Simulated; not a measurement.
**Single-point calculation of GdN**

GdN (P-6m2, 2 atoms in the cell), computed with DFT, LDA, plane waves, PAW, Ueff = 6 eV on Gd f, spin-polarised.

The structure was built on a prototype by a generator; it need not be a known phase. Figures and captions count atoms from 1; the log counts them from 0 in places.

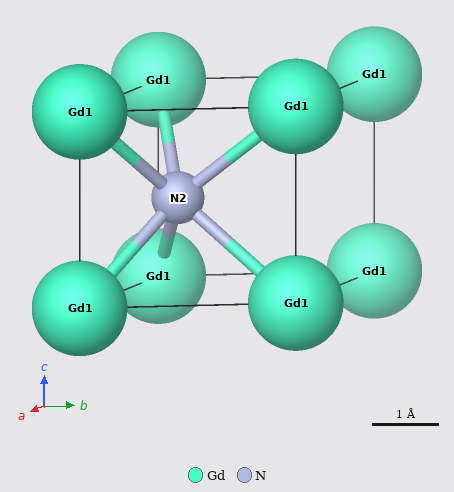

*The structure (ball-and-stick view of the cell of the calculation, seen slightly off an axis; atoms are numbered from 1 in the order of the input). An atom can appear more than once, as a periodic image.*

Near neighbours in the periodic cell (some may lie outside the picture): Gd has 6 N at 2.45 Å; N has 6 Gd at 2.45 Å.

Key numbers

```json
{"quantity": "outcome", "value": "converged"}
{"quantity": "space group (tolerance 0.01 Å)", "value": "P-6m2 (187)"}
{"quantity": "electrons treated", "value": "23"}
{"quantity": "free energy", "value": "−9503.0266 eV"}
{"quantity": "Fermi energy", "value": "15.445 eV"}
{"quantity": "net moment of the cell", "value": "7.01 μB"}
{"quantity": "integrated absolute moment", "value": "7.18 μB"}
{"quantity": "pressure", "value": "−0.34 GPa"}
{"quantity": "largest force (length of the vector)", "value": "under 0.001 eV/Å"}
{"quantity": "hardware", "value": "4 threads of Arm Neoverse V1, 112 GiB of memory available, shared host"}
{"quantity": "wall time", "value": "1.6 s (CPU time 3.9 s)"}
{"quantity": "peak memory", "value": "0.32 GiB"}
```

Remarks

Settings noted for this run: scf.eigensolver.kind = "davidson", kpoints.mp_grid.grid = [3, 3, 3]. These settings are looser than, or depart from, a standard set-up, so the numbers are not reference values for this system. DFT+U on an f shell has many self-consistent states, and spin–orbit coupling is left out here.

Input file
```yaml
crystal:
  lattice:
    - [3.339422937526, 2.886754436856e-11, 0.0]
    - [-1.669711468788, 2.892025097863, 0.0]
    - [0.0, 0.0, 3.037947073]
  atoms:
    - { symbol: Gd, position: [-3.700743415525e-17, 1.345246525752e-43, 0.0], spin: 7.0 }
    - { symbol: "N", position: [0.6666666666667, 0.3333333333333, 0.5] }
basis:
  ecutwfc: 420
  ecutrho_ratio: 4
kpoints:
  mp_grid: { grid: [3, 3, 3] }
hamiltonian:
  xc: lda
  hubbard: { sites: [{ species: Gd, l: f, u_eff: 6.0 }] }
scf:
  occupations: { method: gaussian, width: 0.05 }
  eigensolver: { kind: davidson }
output:
  forces: true
  stress: true
  write_density: true
  write_potential: true
  elf: true
  volumetric_format: npy
magnetization:
  spin_polarized: true
```

Launch command:
```bash
dft run input.yaml --threads 4 --pin off --max-ram 9216MiB --backend cpu --events-out ev --progress --plain --runs-dir out
```

Output
```
Gd: projections on atomic orbitals take those of the free atom [Kr 4d10] 4f7 5s2 5p6 5d1 6s2, of charge +0.00 (hamiltonian.pseudopotentials.projection_atoms); the dataset's partial waves leave at most 2.5e-4 of an orbital's norm unspanned inside its sphere
N: projections on atomic orbitals take those of the free atom [He] 2s2 2p3, of charge +0.00 (hamiltonian.pseudopotentials.projection_atoms); the dataset's partial waves leave at most 9.3e-9 of an orbital's norm unspanned inside its sphere
Engine: dft, aarch64-unknown-linux-gnu
Pseudopotentials: kind: paw
Pseudopotential: Gd, paw, valence charge 18, recommended cutoff 420 eV (normal), Gd.paw
Pseudopotential: N, paw, valence charge 5, recommended cutoff 420 eV (normal), N.paw
Functional definition: SPW92
  exchange = slater_x
  correlation = pw_c
davidson cushion auto → off  (block headroom 4 ≥ Hubbard manifold empty extent 4; pin scf.eigensolver.cushion to override)
Crystal: 2 atoms, lattice volume = 29.340 Å³
Basis set: ecut = 420 eV, 575 PW (Γ)
Bands: 19, of which v1, the nominal top of the filled ones, is band 12 counted from 1 (11 counted from 0)
Symmetry: 12 space group operations
Space group: P-6m2 (ITA 187), of the structure as read, at distance tolerance 3.1e-5 Å
Magnetic group: BNS 187.209 (UNI 1439), of the structure as read, at distance tolerance 3.1e-5 Å
k-points: 6 of 27 (time reversal used)
Non-local potential: Gd, projectors of the file, l = 0: 3, l = 1: 2, l = 2: 2, l = 3: 3
Non-local potential: N, projectors of the file, l = 0: 2, l = 1: 2, l = 2: 1
PAW form: soft (Blöchl's): semilocal exchange-correlation on the pseudo side does not see the compensation charge
PAW frozen core: Gd, regenerated for the run's functional, and the local potential with it (the file was generated under x = pbe(κ = 0.804, μ = 0.2195149727645171), c = pbe(β = 0.06672455060314922))
PAW frozen core: N, regenerated for the run's functional, and the local potential with it (the file was generated under x = pbe(κ = 0.804, μ = 0.2195149727645171), c = pbe(β = 0.06672455060314922))
PAW one-centre angular grid: Gd, 590 points (default); XC on 64 Gauss nodes
PAW one-centre angular grid: N, 110 points (default); XC on 64 Gauss nodes
Initial density: superposition of atomic densities (chi_scale 0.1, normalization cell, long waves kept (reshape's long-wave potential 0.00 eV rms))
Starting moments: Σ|m| = 7 μB on 1 of 2 sites
Initial wavefunctions: pseudopotential atomic-orbital guess
Functional: x = slater, c = lda
iter 1 solved again at ethr=4.46e-3 eV; its pass at ethr=1.00e-1 eV (dr2=1.02e0 eV) is discarded
SCF iter   1: F=—  HF=-9502.479791 eV  |F-HF|=—  |Δ(HF+E_count)|=         —  Δρ=5.61e-2 (↑2.91e-2 ↓5.61e-2)  dr2=1.00e0  dr2_m=3.23e-1  M=7.000 μB ∫|m|=7.112 μB  β_m=0.30  ethr=4.46e-3  ⟨swp⟩=3.2  Hψ=1052  notcnv=0
Mixer restart at iter 1: flushing history
preconditioner: auto → none  [insulator: Δε(μ)=0.267 eV  Ē_g=14.289 eV  σ=0.050 eV  W_gap=1.00  n_scr=8 (ndim 8)  ℏωp=31.4 eV  f_vac=0.000  D(μ)=0.00/eV (n_scr^D=0)  ε∞_Penn≈5.8]
SCF iter   2: F=—  HF=-9502.652339 eV  |F-HF|=—  |Δ(HF+E_count)|=   1.73e-1  Δρ=3.72e-2 (↑2.74e-2 ↓3.72e-2)  dr2=2.13e-1  dr2_m=1.87e-1  M=7.014 μB ∫|m|=7.138 μB  β_m=0.46  ethr=4.36e-3  ⟨swp⟩=3.1  Hψ=520  notcnv=0
SCF iter   3: F=—  HF=-9502.860991 eV  |F-HF|=—  |Δ(HF+E_count)|=   2.09e-1  Δρ=2.44e-2 (↑1.11e-2 ↓2.44e-2)  dr2=1.50e-1  dr2_m=6.43e-2  M=7.000 μB ∫|m|=7.174 μB  β_m=0.59  ethr=9.27e-4  ⟨swp⟩=3.3  Hψ=540  notcnv=0  defer=1
iter 4 solved again at ethr=4.94e-5 eV; its pass at ethr=6.53e-4 eV (dr2=1.14e-2 eV) is discarded
SCF iter   4: F=—  HF=-9503.025714 eV  |F-HF|=—  |Δ(HF+E_count)|=         —  Δρ=3.93e-3 (↑1.93e-3 ↓3.93e-3)  dr2=1.12e-2  dr2_m=5.82e-4  M=7.027 μB ∫|m|=7.189 μB  β_m=0.59  ethr=4.94e-5  ⟨swp⟩=3.7  Hψ=1052  notcnv=0  defer=1
Mixer restart at iter 4: flushing history
SCF iter   5: F=—  HF=-9503.029602 eV  |F-HF|=—  |Δ(HF+E_count)|=   3.89e-3  Δρ=5.13e-3 (↑3.44e-3 ↓5.13e-3)  dr2=2.36e-2  dr2_m=2.62e-4  M=7.001 μB ∫|m|=7.202 μB  β_m=0.39  ethr=4.87e-5  ⟨swp⟩=4.2  Hψ=539  notcnv=0  defer=1
SCF iter   6: F=—  HF=-9503.025738 eV  |F-HF|=—  |Δ(HF+E_count)|=   3.86e-3  Δρ=1.51e-3 (↑6.03e-4 ↓1.51e-3)  dr2=7.13e-4  dr2_m=1.59e-4  M=7.020 μB ∫|m|=7.188 μB  β_m=0.48  ethr=4.87e-5  ⟨swp⟩=3.7  Hψ=488  notcnv=0
SCF iter   7: F=—  HF=-9503.026475 eV  |F-HF|=—  |Δ(HF+E_count)|=   7.37e-4  Δρ=4.86e-4 (↑1.85e-4 ↓4.86e-4)  dr2=4.51e-5  dr2_m=2.37e-5  M=7.015 μB ∫|m|=7.184 μB  β_m=0.52  ethr=3.10e-6  ⟨swp⟩=4.5  Hψ=445  notcnv=0
SCF iter   8: F=—  HF=-9503.026617 eV  |F-HF|=—  |Δ(HF+E_count)|=   1.43e-4  Δρ=1.77e-4 (↑1.48e-4 ↓1.77e-4)  dr2=1.49e-6  dr2_m=6.35e-6  M=7.013 μB ∫|m|=7.181 μB  β_m=0.76  ethr=1.96e-7  ⟨swp⟩=4.0  Hψ=505  notcnv=0
SCF iter   9: F=—  HF=-9503.026644 eV  |F-HF|=—  |Δ(HF+E_count)|=   2.64e-5  Δρ=9.06e-5 (↑4.05e-5 ↓9.06e-5)  dr2=9.81e-7  dr2_m=9.23e-7  M=7.011 μB ∫|m|=7.178 μB  β_m=0.85  ethr=6.49e-9  ⟨swp⟩=5.1  Hψ=599  notcnv=0
SCF iter  10: F=—  HF=-9503.026645 eV  |F-HF|=—  |Δ(HF+E_count)|=   1.29e-6  Δρ=2.92e-5 (↑1.97e-5 ↓2.92e-5)  dr2=1.11e-7  dr2_m=1.37e-7  M=7.010 μB ∫|m|=7.177 μB  β_m=0.92  ethr=4.27e-9  ⟨swp⟩=3.5  Hψ=426  notcnv=0
SCF iter  11: F=-9503.026645 eV  HF=-9503.026645 eV  |F-HF|=1.21e-8  |Δ(HF+E_count)|=   2.62e-7  Δρ=1.16e-5 (↑6.80e-6 ↓1.16e-5)  dr2=2.03e-8  dr2_m=1.90e-8  M=7.010 μB ∫|m|=7.176 μB  ethr=4.81e-10  ⟨swp⟩=4.5  Hψ=563  notcnv=0
SCF 1 converged in 11 iterations: F = -9503.026645 eV  dr2 = 2.03e-8
  Residual-converged pass: ⟨swp⟩=6.4  Hψ=858  notcnv=0  max |occ|·‖R‖ = 1.0e-8 eV (tolerance 1.0e-8 eV)  dr2=2.08e-8  dr2_m=1.94e-8  dr2_onsite=3.65e-8  max |Δocc| = 5.9e-10
  greatest PAW one-centre occupation: 0.998 electrons in one spin orbital (limit 2), on the Gd atom at site 0 (counted from 0), in its partial waves of l = 0
```

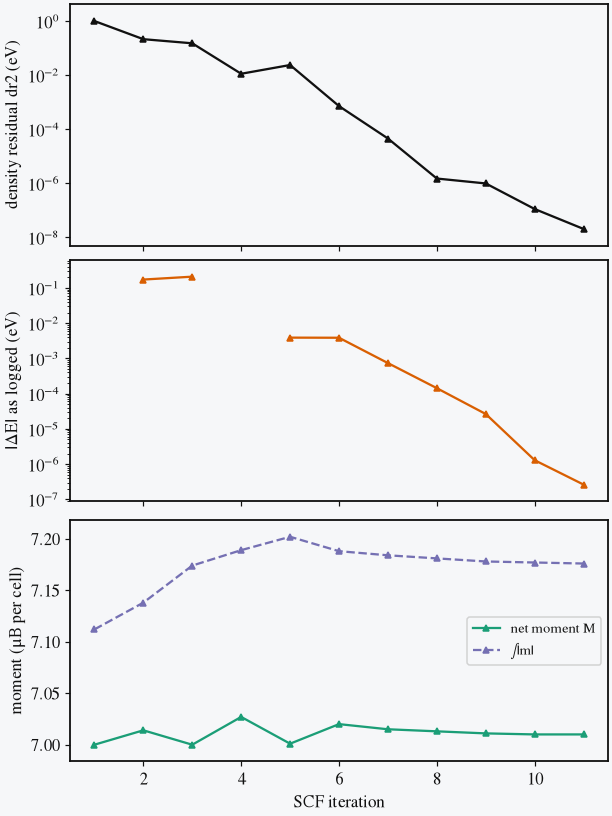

*Convergence of the self-consistent field: density residual dr2, size of the energy change and magnetic moment against the SCF iteration.*

The residual comes down, with one marked jump up, by a factor of about 2, at step 5. The net moment stays at 7.0 μB per cell.

```
SCF converged after 11 iterations
Magnetization: 7.0100 μB (15.0050 up, 7.9950 down)
Absolute magnetization: 7.1761 μB (∫|ρ↑−ρ↓|, with the PAW one-centre terms)
Spin contamination: 0.0151 ħ² per cell (⟨S²⟩ above its minimum at these occupations)
Per-site moments (μB) at R_I (Å): [(6.908951757799151, 1.0124777941318), (-0.07968291956558757, 1.0124777941318)]
Free energy (F): -9503.026645 eV
Harris-Foulkes:  -9503.026645 eV  (|F-HF|=1.21e-8)
Internal energy: -9503.025539 eV  (E = F + TS)
E sigma→0 (E₀):  -9503.026092 eV
Entropy (-TS):   -0.001106 eV (-0.553 meV/atom)
Fermi energy:    15.444945 eV
--- Per-component energies (eV) ---
  E_band       = 62.266893
  E_kinetic    = 539.115590
  E_local      = -1871.755261  (includes V_loc(G=0)·N_el)
  E_nonlocal   = 338.614633
  E_hartree    = 768.118707
  E_xc         = -294.226360
  E_vxc        = -332.898381  (∫ρ·V_xc dr)
  E_hubbard    = 0.179108  (on-site DFT+U / exact-exchange correction)
  E_vhub       = -20.762069  (the Hubbard potential's part of the band-sum identity)
  E_paw        = -6361.762799  (= ΣΔE_a)
  E_vpaw       = -126.288674  (= ΣTr[D̂ρ^β])
  E_aug_tail   = 0.000088  (compensation charges beyond the density's cutoff)
  E_ewald      = -2622.668322
  E_core_change = 1.359077  (= ΣΔE_core)
  E_smearing   = -0.001106  (= −TS)
  E_closure    = -0.000000  (closes the sum)
  Σ components = -9503.026645   (vs F -9503.026645, Δ=0.00e0)
--- Forces (eV/Å), atoms counted from 1 ---
  atom   1  Gd     0.00000000    -0.00000000     0.00000000
  atom   2  N      0.00000000    -0.00000000     0.00000000
  max |Σ_I F_I| component: 1.85e-16 eV/Å
--- Stress (GPa, compression-positive) ---
       -0.337311       0.000000       0.000000
        0.000000      -0.337311       0.000000
        0.000000       0.000000      -0.337626
  P = ⅓ Tr σ = -0.3374 GPa (-3.374 kbar)
--- Band table (eV; the first three rows and the last of 12) ---
  k-point 0 ↑: bands = ["-28.8075", "-5.7629", "-5.7629", "-5.4751", "2.2673", "8.5448", "8.6330", "8.6330", "8.7116", "8.7268", "8.7268", "8.7986", "13.5686", "13.5686", "14.6868", "15.8250", "18.5785", "21.3687", "21.3687"]
  k-point 1 ↑: bands = ["-28.6818", "-6.9852", "-5.6173", "-5.6173", "3.8343", "8.4543", "8.5871", "8.5871", "8.6461", "8.7843", "8.7843", "8.8006", "11.7034", "14.2577", "14.2577", "18.4432", "18.4432", "19.4435", "21.6105"]
  k-point 2 ↑: bands = ["-28.7171", "-6.8328", "-5.9819", "-5.3448", "3.4249", "8.5578", "8.5974", "8.6505", "8.6642", "8.7063", "8.7750", "8.8165", "11.7842", "14.5176", "14.7728", "15.5158", "20.1294", "22.0715", "22.1989"]
  k-point 5 ↓: bands = ["-25.6088", "-4.5062", "-4.4486", "-4.2916", "3.4352", "11.6488", "13.1674", "14.6587", "18.3857", "19.3852", "19.5461", "19.5643", "19.6444", "19.8003", "19.8508", "20.0567", "22.8929", "23.2264", "23.7628"]
Occupation matrices written to [file]
```

File rho_z.tsv
```
# z_ang	rho[e/angstrom^3]	rho_spin[e/angstrom^3]
# format = dft-planar-average/11
# lattice	3.339422938	0.000000000	0.000000000
# lattice	-1.669711469	2.892025098	0.000000000
# lattice	0.000000000	0.000000000	3.037947073
# sites	2
# site	64	-0.000000000	-0.000000000	0.000000000
# site	7	1.669711469	0.964008366	1.518973537
0.000000	1.603429e0	9.520149e-1
0.126581	1.537025e0	8.754214e-1
0.253162	1.352242e0	6.782979e-1
0.379743	1.093116e0	4.390597e-1
0.506325	8.244141e-1	2.358690e-1
0.632906	6.059317e-1	1.065973e-1
0.759487	4.684405e-1	4.332392e-2
0.886068	4.121561e-1	1.760602e-2
1.012649	4.218746e-1	6.571838e-3
1.139230	4.739523e-1	2.914610e-4
1.265811	5.364023e-1	-3.558249e-3
1.392392	5.813652e-1	-5.395283e-3
1.518974	5.969162e-1	-5.862739e-3
1.645555	5.813652e-1	-5.395283e-3
1.772136	5.364023e-1	-3.558249e-3
1.898717	4.739523e-1	2.914610e-4
2.025298	4.218746e-1	6.571838e-3
2.151879	4.121561e-1	1.760602e-2
2.278460	4.684405e-1	4.332392e-2
2.405041	6.059317e-1	1.065973e-1
2.531623	8.244141e-1	2.358690e-1
2.658204	1.093116e0	4.390597e-1
2.784785	1.352242e0	6.782979e-1
2.911366	1.537025e0	8.754214e-1
```

File v_z.tsv
```
# z_ang	v_es[eV]	v_tot_up[eV]	v_tot_dn[eV]
# format = dft-planar-average/11
# xc	lda
# density_cutoff_ev	1680
# datasets	Gd=:simpson_from_first_knot:soft:shift=-1950392	N=:simpson_from_first_knot:soft:shift=-528844
# lattice	3.339422938	0.000000000	0.000000000
# lattice	-1.669711469	2.892025098	0.000000000
# lattice	0.000000000	0.000000000	3.037947073
# sites	2
# site	64	-0.000000000	-0.000000000	0.000000000
# site	7	1.669711469	0.964008366	1.518973537
0.000000	6.406470e-1	-1.310884e1	-1.272196e1
0.126581	9.874393e-1	-1.268759e1	-1.230331e1
0.253162	1.989904e0	-1.145708e1	-1.108189e1
0.379743	3.551417e0	-9.521408e0	-9.163930e0
0.506325	5.545249e0	-7.056369e0	-6.726596e0
0.632906	7.820593e0	-4.299524e0	-4.008745e0
0.759487	1.009874e1	-1.620386e0	-1.380560e0
0.886068	1.175533e1	2.982390e-1	4.787656e-1
1.012649	1.237393e1	1.030211e0	1.152706e0
1.139230	1.206863e1	7.232467e-1	7.998113e-1
1.265811	1.130205e1	-1.030544e-1	-5.498277e-2
1.392392	1.062325e1	-8.432855e-1	-8.084622e-1
1.518974	1.036282e1	-1.128544e0	-1.097237e0
1.645555	1.062325e1	-8.432855e-1	-8.084622e-1
1.772136	1.130205e1	-1.030544e-1	-5.498277e-2
1.898717	1.206863e1	7.232467e-1	7.998113e-1
2.025298	1.237393e1	1.030211e0	1.152706e0
2.151879	1.175533e1	2.982390e-1	4.787656e-1
2.278460	1.009874e1	-1.620386e0	-1.380560e0
2.405041	7.820593e0	-4.299524e0	-4.008745e0
2.531623	5.545249e0	-7.056369e0	-6.726596e0
2.658204	3.551417e0	-9.521408e0	-9.163930e0
2.784785	1.989904e0	-1.145708e1	-1.108189e1
2.911366	9.874393e-1	-1.268759e1	-1.230331e1
```
